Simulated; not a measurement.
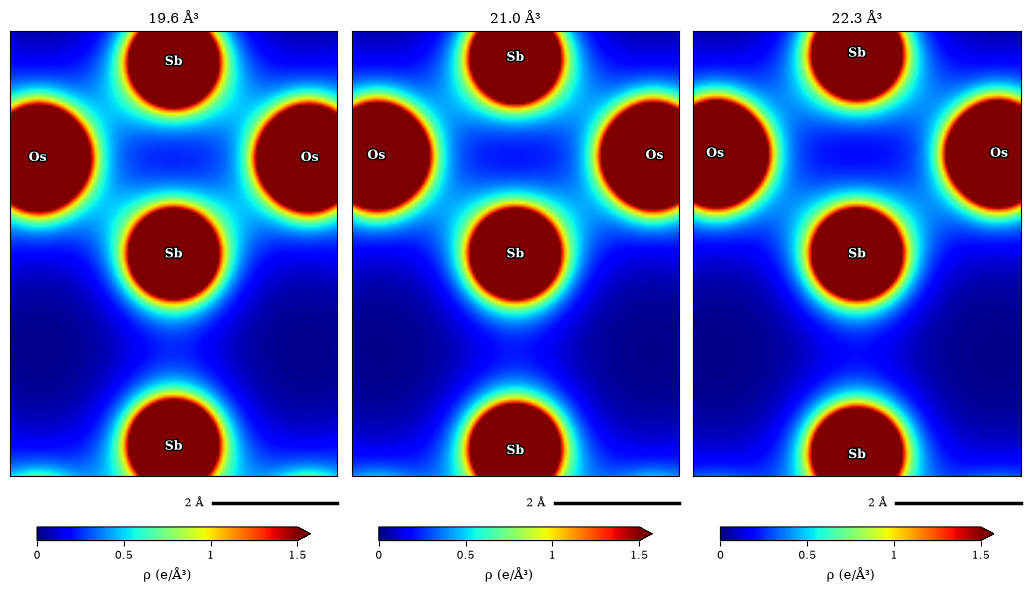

Sb₂Os. The valence charge density (pseudo) of cells scaled evenly to different volumes (given per atom above each panel), on the (011̄) plane of each (indices in the axes of the cell below), at one length scale and on one colour scale.

A generated structure, not necessarily the stable one; computed without spin polarisation.

All numbers below come from an electronic-structure code, DFT PBE, scalar-relativistic, plane waves, PAW.

The density is the valence pseudo-density of a PAW calculation; it isn't the true density close to the nuclei.

The largest cell:

```
Sb Os
1.0
     0.00000    3.22232    3.22232
     3.22232    0.00000    3.22232
     3.22232    3.22232    0.00000
Sb Os
2 1
Cartesian
  1.6112 1.6112 1.6112
  4.8335 4.8335 4.8335
  0.0000 0.0000 0.0000
```

| volume (Å³/atom) | Sb–Os contact in the plane (Å) | ρ at its midpoint (e/Å³) | pressure (GPa) | 
| --- | --- | --- | --- |
| 19.63 | 2.674 | 0.481 | 22.2 | 
| 20.97 | 2.734 | 0.439 | 9.1 | 
| 21.64 | 2.762 | ? | ? | 
| 22.31 | 2.791 | 0.402 | 0.0 | 

Q: Estimate the missing row, and compare with the calculation.

A: Over the known rows ln ρ falls by 1.53 per Å of Sb–Os distance (a least-squares line), which gives 0.420 e/Å³ at 2.762 Å; the calculation gives 0.420 e/Å³. For the pressure, a straight line in volume between the neighbouring rows gives 4.5 GPa; the calculation gives 4.2, lower because pressure rises ever faster on compression.

Run times: 4 timed runs behind this (PBE single point; inputs of 3 atoms) needed 5.2 to 30 s of wall time each, on one thread of Arm Neoverse V2. Launch command: `dft run input.yaml --threads 1 --pin off --max-ram 2560MiB --backend cpu --events-out ev --progress --plain --runs-dir out`. The hosts were shared with other jobs. The program was a development build.
